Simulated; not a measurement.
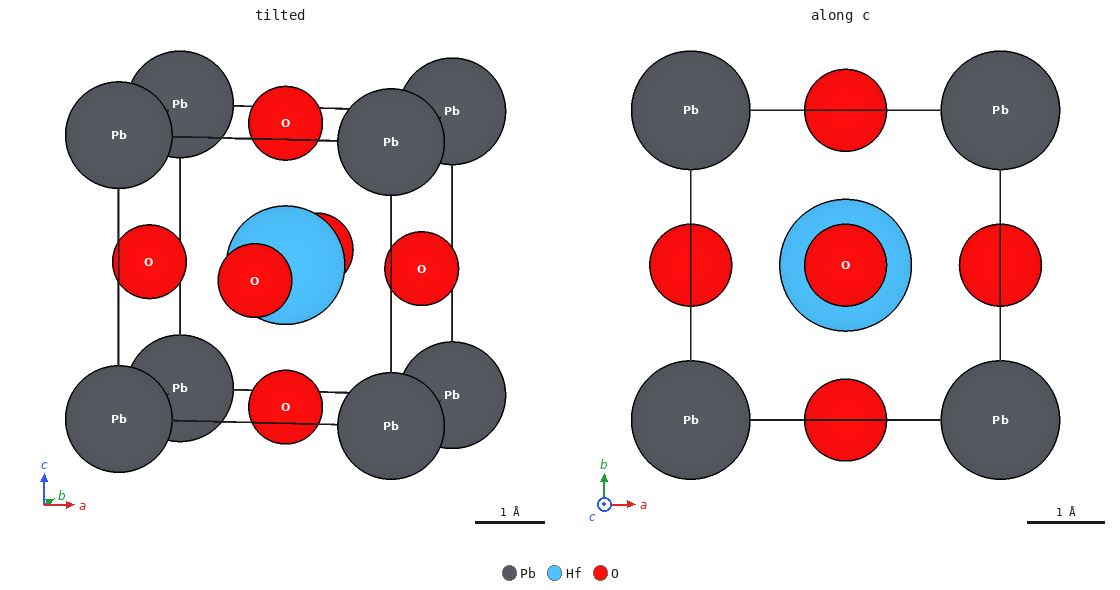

Shown here is a spheres-only view of the crystal, taken slightly off an axis and along the c axis. The parallelepiped is the unit cell.

HfPbO3, a = 4.070 Å, b = 4.070 Å, c = 4.167 Å, α = 90.00°, β = 90.00°, γ = 90.00°. Strictly the space group is P4/mmm (No. 123, within 0.01 Å). It is a distorted form of a primitive cubic structure, space group Pm-3m (No. 221) within 0.25 Å: cubic perovskite. Origin of the cell: a structure type filled with these elements by a generator (whether the compound takes this form wasn't checked). The cell was then strained or its atoms displaced on purpose. It was the input of a calculation with the program.

This one geometry was computed with an electronic-structure code (DFT, plane waves, PAW) at three levels of theory: HSE06, PBE and r2SCAN. It was relaxed with r2SCAN and then strained.

### Which level gives the highest pressure at this volume, and what does that say about its equilibrium volume?

Highest: PBE (8.5 GPa), which points to the largest equilibrium volume. Lowest, with the smallest volume: HSE06 (4.3 GPa) and r2SCAN (4.2 GPa). Levels within 0.5 GPa of each other can't be told apart.

### How does the band gap change with the level of theory?

PBE: a gap of 2.39 eV, direct; r2SCAN: a gap of 2.84 eV, direct; HSE06: a gap of 3.41 eV, direct.

### Collect the results in a table.

| level | cutoff (eV) | k-mesh of the run's cell | gap (eV) | pressure (GPa) |
| --- | --- | --- | --- | --- |
| HSE06 | 420 | 4×4×4 | 3.41 | 4.3 |
| PBE | 420 | 6×6×6 | 2.39 | 8.5 |
| r2SCAN | 500 | 6×6×6 | 2.84 | 4.2 |

Gaps are taken on the k-mesh, the band path or extra points of each run.

Wall-clock times with 5 atoms in the input: PBE single point, 5.2 s; r2SCAN single point, 11 s; HSE06 single point, 2.3 min. They ran on 4 threads of Intel Xeon at 2.5 GHz (Skylake/Cascade Lake). Launch command: `dft run input.yaml --threads 4 --pin off --max-ram 4608MiB --backend cpu --events-out ev --progress --plain --runs-dir out`. This isn't a like-for-like benchmark. The hosts were shared with other jobs. The program was a development build.
